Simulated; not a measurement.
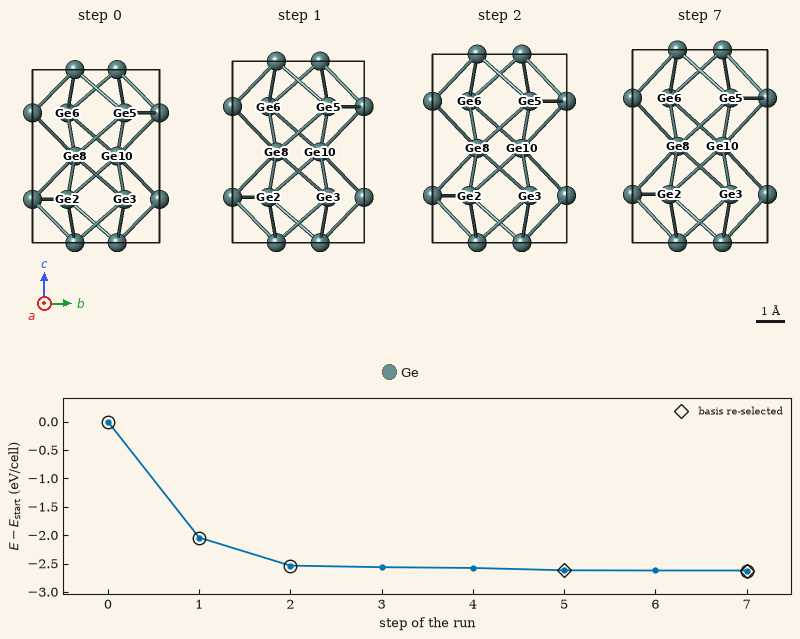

Frames of a relaxation of a crystal of Ge (a generated structure, set up in P6_3/mcm) (coarse preliminary run), marked on the history of the run. A ball-and-stick model of the cell of the calculation, seen along the a axis.

Method: DFT PBE, scalar-relativistic, plane waves, PAW. (plane-wave cutoff 420 eV; k-point mesh 6 × 6 × 4; occupations gaussian; smearing width 0.1 eV; no spin polarisation; cell and atoms relaxed; force threshold 0.04 eV/Å; at most 70 steps)

**Describe the path.**

After 5 accepted moves (7 points after the start) the energy has fallen by 2.623 eV per cell of the calculation. Largest force component: 0.51 eV/Å at the start, 0.0017 eV/Å at the end. The pressure goes from 24.33 to 0.06 GPa. At 2 points the geometry stayed and the basis and grid were re-selected for the new cell (energy shift of 41.3 meV per cell of the calculation at most each time). The largest moves relative to the cell, 0.010 Å, are those of Ge atoms. The drawn cell changes as follows: a = b 5.397 → 5.734 Å (+6.2 %), c 6.369 → 7.093 Å (+11.4 %); the volume changes by +25.7 %. Among the contacts that change: Ge–Ge 2.538 → 2.753 Å, Ge–Ge 2.567 → 2.710 Å. Bond angles that change, for instance: Ge–Ge–Ge 77.7° → 80.2°. The space group stays P6_3/mcm (No. 193). Cost: 4.9 min on 1 thread of Intel(R) Xeon(R) Processor @ 2.50GHz (Skylake/Cascade Lake) (shared host), peak memory 0.62 GiB. Energy changes below include the shifts from bases selected anew. From step 0 to 1: volume +12.5 %, energy −2.043 eV per cell of the calculation. From step 1 to 2: volume +7.8 %, energy −0.494 eV per cell of the calculation. From step 2 to 7: volume +3.6 %, energy −86.3 meV per cell of the calculation.

```csv
step,"E − E(0), meV/atom","largest force component, eV/Å","pressure, GPa","volume, Å³/atom",note
0,0.00,0.5089,24.33,16.067,
1,-204.28,0.1909,8.96,18.081,
2,-253.68,0.0680,2.17,19.494,
3,-256.46,0.0282,-0.15,20.121,
4,-257.82,0.0057,-0.14,20.108,
5,-261.95,0.0049,0.32,20.108,"same geometry, new basis"
6,-262.29,0.0017,0.07,20.200,
7,-262.31,0.0017,0.06,20.200,"same geometry, new basis"
```
